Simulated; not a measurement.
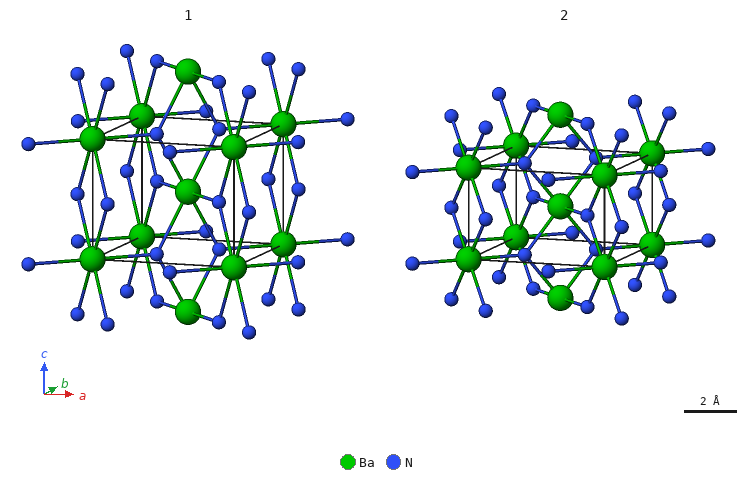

Two geometries of crystalline BaN2 (built on the rutile type) (coarse preliminary run), drawn at one scale. One is the start of a relaxation, the other its converged end. Style: ball-and-stick. Shown: the cell of the calculation, from a free direction.

Method: DFT PBE, scalar-relativistic, plane waves, PAW. Settings: plane-wave cutoff 420 eV; k-point mesh 4 × 4 × 6; occupations gaussian; smearing width 0.1 eV; collinear spin; cell and atoms relaxed; force threshold 0.04 eV/Å; at most 70 steps.

Which one is relaxed?

Answer. Structure 1 is the relaxed one. Case: rutile type (P4_2/mnm, No. 136). The largest moves relative to the cell, 0.25 Å, are those of N atoms. Ba stays in place. Cell: a = b 5.549 → 5.771 Å (+4.0 %), c 3.574 → 4.689 Å (+31.2 %). Volume +41.9 %. Near-neighbour distances that change, for instance: Ba–Ba 3.574 → 4.689 Å, Ba–N 2.348 → 2.699 Å, Ba–N 2.401 → 2.742 Å. Bond angles that change, for instance: N–Ba–N 99.1° → 120.6°, Ba–N–Ba 99.1° → 120.6°, N–Ba–N 80.9° → 59.4°. The space group stays P4_2/mnm (No. 136). The energy falls by 548 meV per atom in 10 accepted moves (12 points after the start). Largest force component: 0.4 eV/Å at the start, 0.0038 eV/Å at the end. The pressure goes from 15.65 to 0.12 GPa. At 2 points the geometry stayed and the basis and grid were re-selected for the new cell (energy shift of 73.7 meV per atom at most each time). The run took 3.1 min on 1 thread of Arm Neoverse V2 (shared host), peak memory 0.5 GiB.
